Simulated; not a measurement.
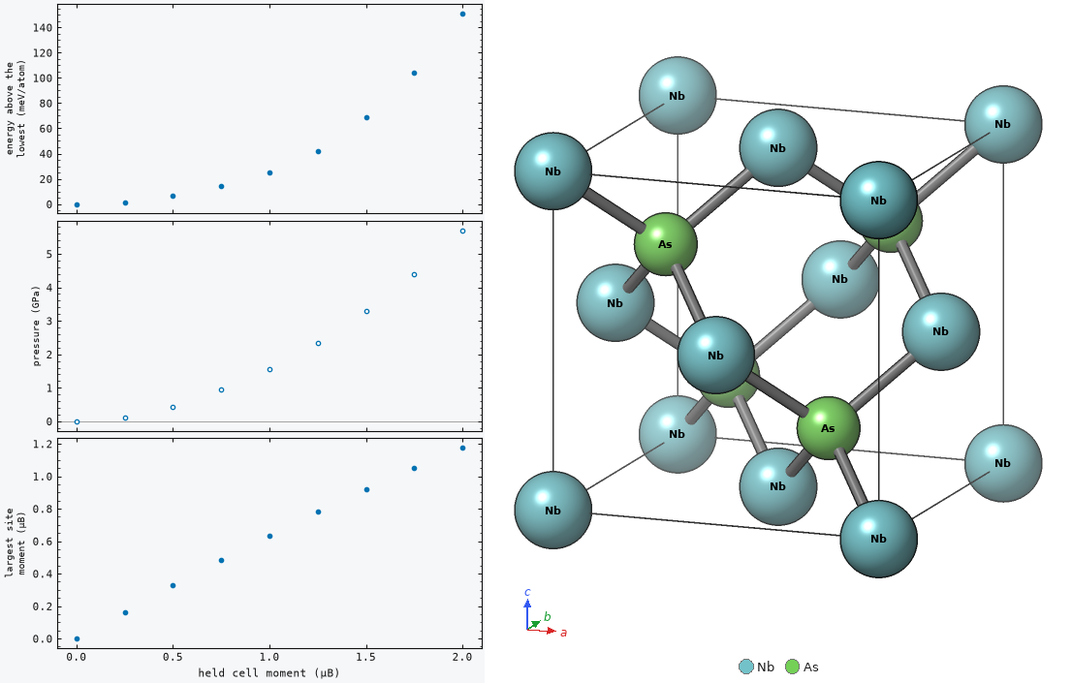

The plot gives the computed energy above the lowest, pressure and largest site moment against held cell moment for NbAs, space group F-43m (No. 216) (cell built by us, not taken from a database). The conventional cell is drawn beside the plot.

The given structure:
```
Nb As
1.0
     0.00000    2.87236    2.87236
     2.87236    0.00000    2.87236
     2.87236    2.87236    0.00000
Nb As
1 1
Direct
  0.00000 0.00000 0.00000
  0.25000 0.25000 0.25000
```

Method: fixed-spin-moment curve at fixed atoms: the total collinear moment of the cell is held, energies count from the lowest point of the curve, pressure is positive in compression; plane-wave DFT of a periodic cell. Level: PBEsol, collinear spin.

- cell charge: 0 e
- exact exchange fraction: 0
- potentials: PAW default
- wave cutoff: 420 eV
- k mesh: 12x12x12
- k shift: none
- occupation rule: Gaussian
- occupation width: 0.1 eV

Question: Read off the course of the energy above the lowest.

Answer: It rises from 0 meV/atom at held cell moment 0.00 μB to 151 meV/atom at 2.00 μB.

Question: Read off the course of the pressure.

Answer: It rises from −0.001 GPa at held cell moment 0.00 μB to 5.699 GPa at 2.00 μB.

Note: one run started without moments.

The computed values:

```csv
held cell moment (μB),energy above the lowest (meV/atom),pressure (GPa),largest site moment (μB)
0.00,0,-0.001,0.000
0.25,1,0.105,0.164
0.50,6,0.442,0.326
0.75,15,0.946,0.484
1.00,25,1.561,0.636
1.25,42,2.348,0.781
1.50,69,3.286,0.919
1.75,104,4.379,1.050
2.00,151,5.699,1.176
```

Cost: 9 timed runs behind this (PBEsol single point; inputs of 2 atoms) took 3.3 to 12 s of wall time each (median 7.2 s), on one thread of virtual AMD Turin (Zen 5). Launch command: `dft run input.yaml --threads 1 --pin off --max-ram 2560MiB --backend cpu --events-out ev --progress --plain --runs-dir out`. The hosts were shared with other jobs. The program was a development build.
